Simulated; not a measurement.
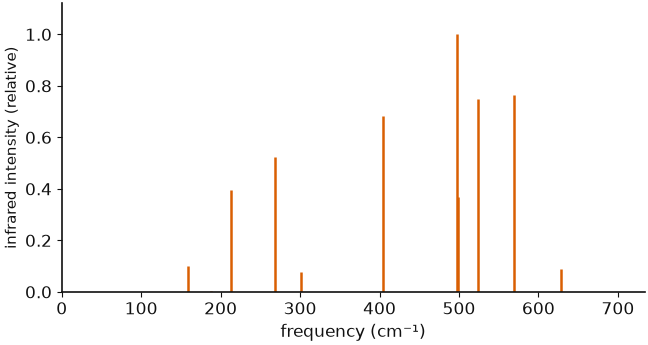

Infrared spectrum of the zone-centre phonons for SnO₂, space group Pbcn (No. 60) (cell built by us, not taken from a database). The spectrum is scaled to its strongest line. These are zero-field (TO) frequencies; inactive modes don't show.

The strongest infrared line is at 497.8 cm⁻¹, followed by 569.3 (77 % of it), 523.5 (75 % of it) and 403.8 (68 % of it).

Method: perturbation theory at the zone centre of a relaxed insulator, optical modes (intensities summed over a level), dielectric tensors and Born charges, a negative frequency is imaginary, spin-unpolarised plane waves. Level: PBEsol.

- periodic directions: 3
- potentials: PAW
- wave cutoff: 420 eV
- k mesh: 4×4×4

Structure:
```xyz
12
Lattice="5.2312 0.0000 0.4246 0.0000 4.7431 0.0000 -0.4652 0.0000 5.7323" Properties=species:S:1:pos:R:3 pbc="T T T"
Sn    0.9977    2.3715    3.9264
Sn    3.5356    4.7431    5.0966
Sn    3.7682    2.3715    2.2304
Sn    1.2304    0.0000    1.0603
O     1.7929    3.6479    5.3066
O     2.7404    1.2764    3.7164
O     2.9730    1.0951    0.8503
O     2.0255    3.4667    2.4404
O     0.2230    1.2764    2.2941
O     4.7755    3.6480    0.9966
O     4.5429    3.4667    3.8627
O    -0.0096    1.0951    5.1603
```

Limits of the calculation: empty bands loosely converged; response not fully shown to be converged on the k mesh; reference bands not vouched for; structure snapped to symmetry.

Run time: the PBEsol phonon run behind this took 1.8 min on one NVIDIA H100 GPU, with 2 threads of AMD EPYC 7R13 (Zen 3). The host was shared, and the program was a development build.
